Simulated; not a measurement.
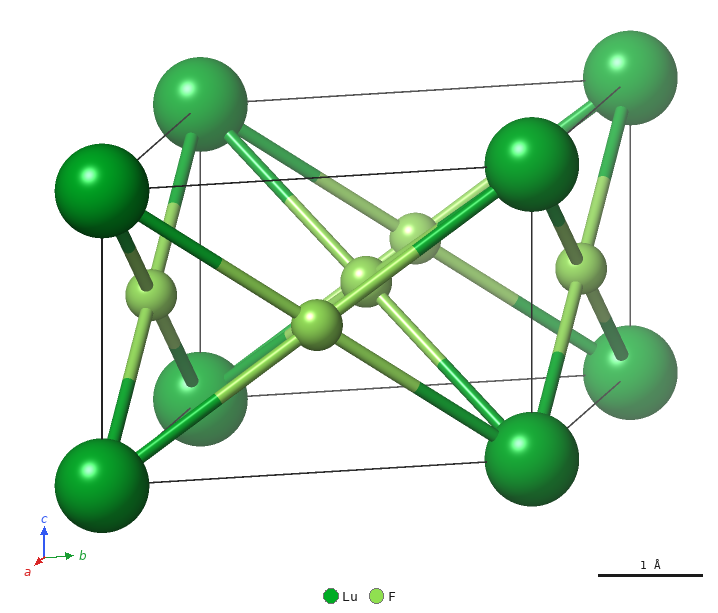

This ball-and-stick model is shown slightly off an axis. Lines trace the edges of the conventional unit cell. Cell: a = 4.37 Å, b = 4.37 Å, c = 2.92 Å, α = 90.00°, β = 90.00°, γ = 120.00°.

The structure comes from a random cell made by a generator, so it need not be a real form of the compound. Earlier steps of the study may have refined or changed the cell and positions. The program was used for an electronic-structure calculation on it.

**Caption:**

It has the composition LuF3. It is primitive hexagonal, space group P6/mmm (No. 191). The cell comprises 1 formula unit: 1 Lu, 3 F. Lu bonds to twelve F at about 2.6 Å. About every F there are four Lu at about 2.6 Å. The bonds build a three-dimensional framework.

Level of theory and settings: DFT PBE, scalar-relativistic, plane waves, PAW, a 420 eV plane-wave basis, a 12×12×16 k-point grid, Gaussian smearing of 0.1 eV, no spin polarisation.

**How large a gap does the method give, if there is one?**

A metal: bands cross the Fermi level.

**How charged are the atoms, by the Bader scheme?**

Lu +2.22 e; F -0.74 e.

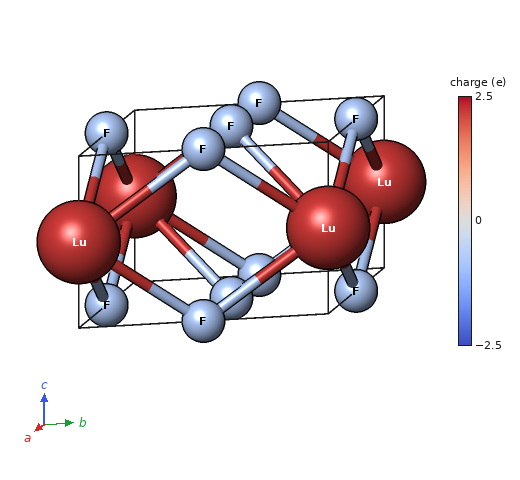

The atoms coloured by those charges. The run's cell of 4 atoms is drawn, so axes and origin can differ from the first picture.

**Has the structure come to rest?**

Yes. All forces vanish to within 0.01 eV/Å. The pressure is 0.0 GPa, close to zero.

Run time: the PBE single point behind this (4 atoms in its input) took 57 s of wall time on one thread of Arm Neoverse V1, with a peak memory of 0.54 GiB. The command was `dft run input.yaml --threads 1 --pin off --max-ram 2560MiB --backend cpu --events-out ev --progress --plain --runs-dir out`. The host was shared with other jobs. The program was a development build.
